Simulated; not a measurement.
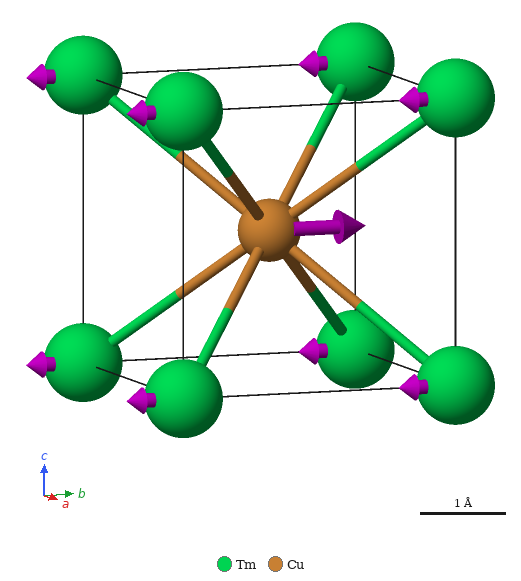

The lowest optical mode of a crystal of TmCu (a generated structure), space group Pm-3m (No. 221), at the zone centre. Displacements are drawn as purple arrows; their common scale and sign are arbitrary. A ball-and-stick model of the cell of the calculation, seen slightly off an axis.

The calculation used DFT PBE, scalar-relativistic, plane waves, PAW; 4f electrons in the core of a trivalent norm-conserving potential. (plane-wave cutoff 690 eV; k-point mesh 16 × 16 × 16; occupations fermi dirac; smearing width 0.15 eV; no spin polarisation)

The frequencies depend somewhat on the k-mesh and the smearing.

Q: Is this crystal at a minimum with respect to the drawn distortion?

A: Yes: this softest mode has a real frequency, and so have all others here. That speaks for this wave vector alone: the rest of the zone wasn't checked in this run. This is the T₁u mode (triply degenerate; one member of the set is drawn) at 140 cm⁻¹, the only optical level, infrared-active by symmetry. The Cu sublattice moves against the Tm sublattice, along b; the kinetic energy is shared as Cu 73 %, Tm 27 %. The crystal is a metal, so free carriers screen the infrared response.

Timing: the PBE phonon run behind this took 6.2 min of wall time on one thread of Intel Xeon at 2.5 GHz (Skylake/Cascade Lake), with a peak memory of 1.7 GiB. The command was `dft run input.yaml --threads 1 --pin off --max-ram 2560MiB --backend cpu --events-out ev --progress --plain --runs-dir out`. The host was shared with other jobs. The program was a development build.
